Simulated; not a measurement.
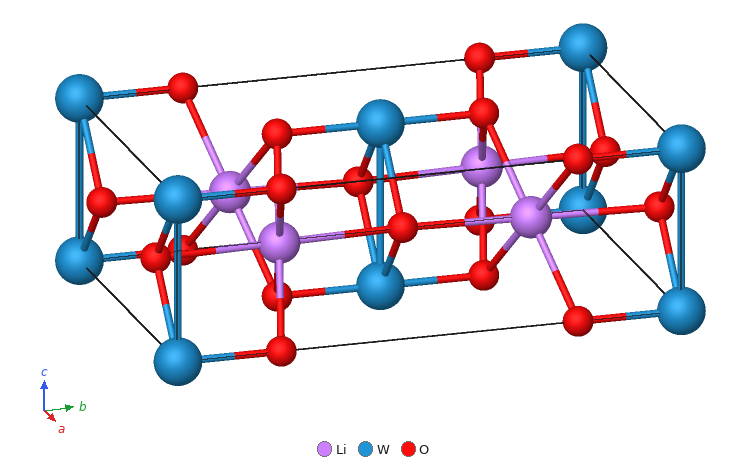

Drawn in the ball-and-stick manner and seen from a general direction. Atoms at the boundary of the conventional unit cell (the box) are drawn once for each face, edge or corner they touch.

Li$_{2}$WO$_{4}$, space group Cmmm (No. 65), a = 5.67 Å, b = 9.09 Å, c = 2.95 Å, α = 90.00°, β = 90.00°, γ = 90.00°.

All computed values are from DFT, PBEsol, plane waves, PAW. Settings: a kinetic-energy cutoff of 420 eV, k-points about 0.32 Å⁻¹ apart, Fermi-Dirac smearing of 0.03 eV, no spin polarisation.

### Classify it as metallic or gapped, with the value.

A semiconductor at this level, with a gap of 1.92 eV, indirect; the smallest direct gap is 1.96 eV.

The structure comes from a structure type filled with these elements by a generator (whether the compound takes this form wasn't checked). The structure drawn was relaxed with DFT, PBEsol, plane waves, PAW.

Timing: the PBEsol relaxation behind this (7 atoms in its input) needed 19 s of wall time on 4 threads of Arm Neoverse V1, with a peak memory of 0.43 GiB. The host was shared with other jobs. The program was a development build.
